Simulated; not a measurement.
# Calculations on Si$_{23}$BaO$_{48}$

## 1. Relaxation

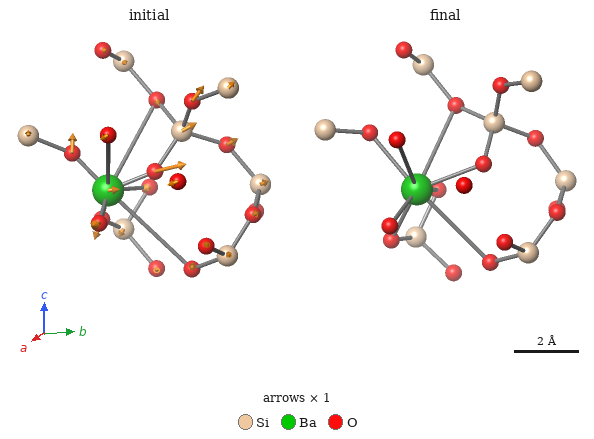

The structure of a defect cell of composition Si₂₃BaO₄₈ before (left) and after (right) a relaxation, at one scale. The orange arrows give the displacements, at their true length.

The picture is a ball-and-stick view of the atoms within 4.2 Å of the atom that moves most (axes of the cell of the calculation (origin shifted)), seen slightly off an axis.

All numbers below come from DFT, PBEsol, PAW, plane waves. Set-up: plane-wave cutoff 420 eV; k-point mesh 1 × 1 × 1; mesh shifted by (0.25, 0.25, 0.25); collinear spin; atoms relaxed in a fixed cell; force threshold 0.03 eV/Å; at most 80 steps.

> Summarise the run.

The atom that moves furthest is an O atom (1.15 Å roughly along [2 3 1]). By element the largest moves are O 1.15 Å, Si 0.55 Å, Ba 0.38 Å. The cell doesn't change. Some distances before and after: Ba–O 1.590 → 2.300 Å, Ba–O 1.628 → 2.335 Å, Ba–O 1.660 → 2.331 Å, Ba–Si 3.117 → 3.482 Å. Among the angles between lasting bonds that change: Si–O–Ba 142.2° → 109.9°, Si–O–Ba 141.9° → 110.6°, O–Ba–O 110.3° → 134.2°. The energy falls by 22.393 eV per cell of the calculation in 11 geometry steps. The largest force component goes from 23 to 0.023 eV/Å. Cost: 13 s on 1 × NVIDIA GB200 with 8 threads of Arm Neoverse-V2, peak memory 2 GiB.

## 2. Relaxation

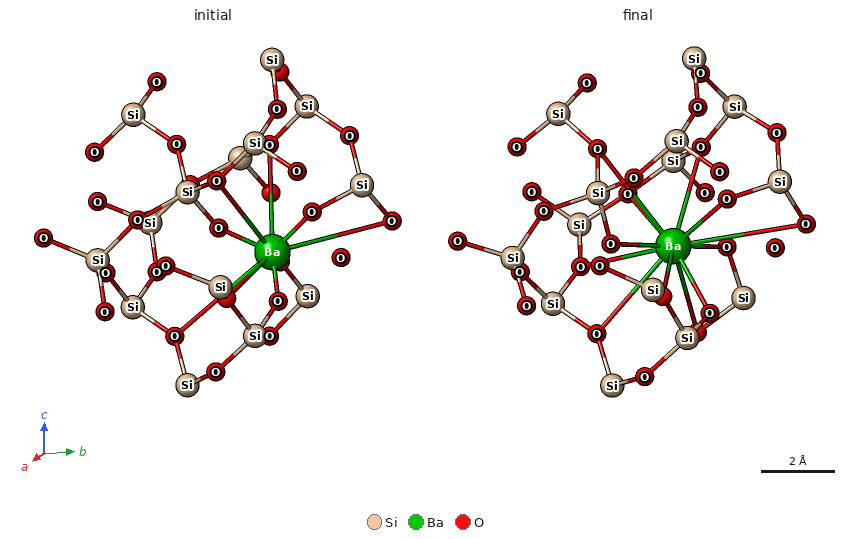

The structure of a defect cell of composition Si₂₃BaO₄₈ before (left) and after (right) a relaxation, at one scale.

Style: ball-and-stick. Shown: the atoms within 5.0 Å of the atom that moves most (axes of the cell of the calculation, reduced to other axes (origin shifted)), slightly off an axis. Lengths and directions refer to the drawn axes.

Computed with DFT, PBEsol, PAW, plane waves. Set-up: plane-wave cutoff 420 eV; k-point mesh 1 × 1 × 1; mesh shifted by (0.25, 0.25, 0.25); no spin polarisation; atoms relaxed in a fixed cell; force threshold 0.03 eV/Å; at most 80 steps.

What changed between the two?

Over 22 geometry steps the energy falls by 22.794 eV per cell of the calculation. The largest force component goes from 22 to 0.027 eV/Å. The atom that moves furthest is an O atom (1.11 Å along [1 −3 −1]). By element the largest moves are O 1.11 Å, Ba 0.95 Å, Si 0.51 Å. The cell doesn't change. Some distances before and after: Ba–O 4.208 → 3.073 Å, Ba–O 4.193 → 3.084 Å, Ba–O 1.628 → 2.441 Å, Ba–O 1.660 → 2.442 Å. New near contacts form, among them: Ba–O (4.19 → 3.08 Å), Ba–O (4.21 → 3.07 Å). Bond angles that change, for instance: O–Ba–O 111.5° → 171.2°, Si–O–Ba 147.0° → 118.4°, O–Ba–O 108.2° → 82.1°. The run took 19 s on 1 × NVIDIA GB200 with 8 threads of Arm Neoverse-V2, peak memory 1.9 GiB.

## 3. Defect

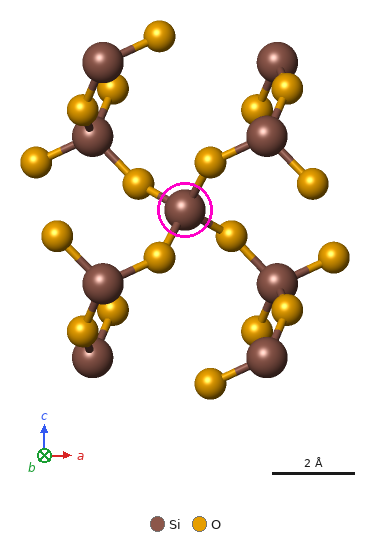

Perfect SiO₂. Style: ball-and-stick. Shown: the atoms within 4.6 Å of one point, in a slice 4.2 Å thick across the line of sight, along the b axis.

All numbers below come from DFT, PBEsol, PAW, plane waves. (plane-wave cutoff 420 eV; k-point mesh 1 × 1 × 1; mesh shifted by (0.25, 0.25, 0.25); collinear spin) Fermi-Dirac smearing of 0.01 eV. A uniform background neutralises the charged cell. The axes drawn are those of the host's conventional cell.

A silicon atom is replaced by barium at the ringed place, in charge state −1. The supercell has 72 sites, and the atoms are relaxed at the host's cell.

**How do the neighbours respond?**

In the host the Si atom has 4 O at 1.62 to 1.63 Å; the Ba atom ends with 4 O at 2.32 to 2.43 Å. Of the host's atoms, an oxygen atom moves furthest from its site, by 1.23 Å. The Ba atom itself moves about 0.96 Å from where it was put, the exact value depending on how a shift of the host is counted. The cell's net moment is 1.00 μB.

The relaxed defect, seen from the same direction:

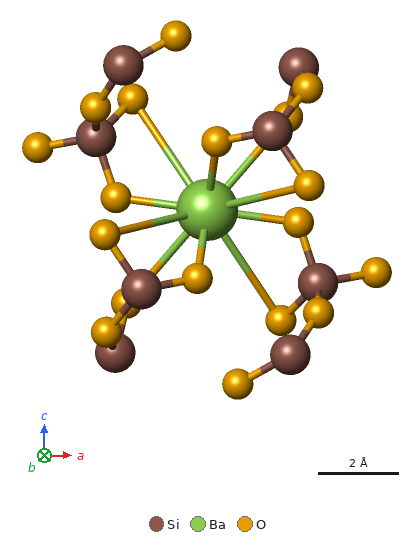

Limits of the set-up: the cell is charged, on a uniform background, and energies carry no finite-size correction.

## 4. Defect

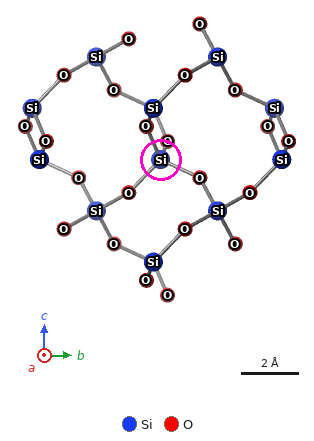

Perfect SiO₂. A ball-and-stick model of the atoms within 5.4 Å of one point, in a slice 5.0 Å thick across the line of sight, seen along the a axis.

The calculation used DFT, PBEsol, PAW, plane waves. Set-up: plane-wave cutoff 420 eV; k-point mesh 1 × 1 × 1; mesh shifted by (0.25, 0.25, 0.25); no spin polarisation. Fermi-Dirac smearing of 0.01 eV. A uniform background neutralises the charged cell. The axes drawn are those of the host's conventional cell.

A silicon atom is replaced by barium at the ringed place, in charge state −2. The supercell has 72 sites, and the atoms are relaxed at the host's cell.

Question: How do the neighbours respond?

Answer: In the host the Si atom has 4 O at 1.62 to 1.63 Å; the Ba atom ends with 4 O at 2.39 to 2.41 Å. Of the host's atoms, an oxygen atom moves furthest from its site, by 1.11 Å. The Ba atom itself moves about 0.40 Å from where it was put, the exact value depending on how a shift of the host is counted.

The relaxed defect, seen from the same direction:

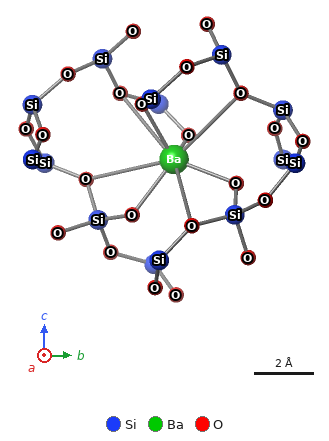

Limits of the set-up: the cell is charged, on a uniform background, and energies carry no finite-size correction.
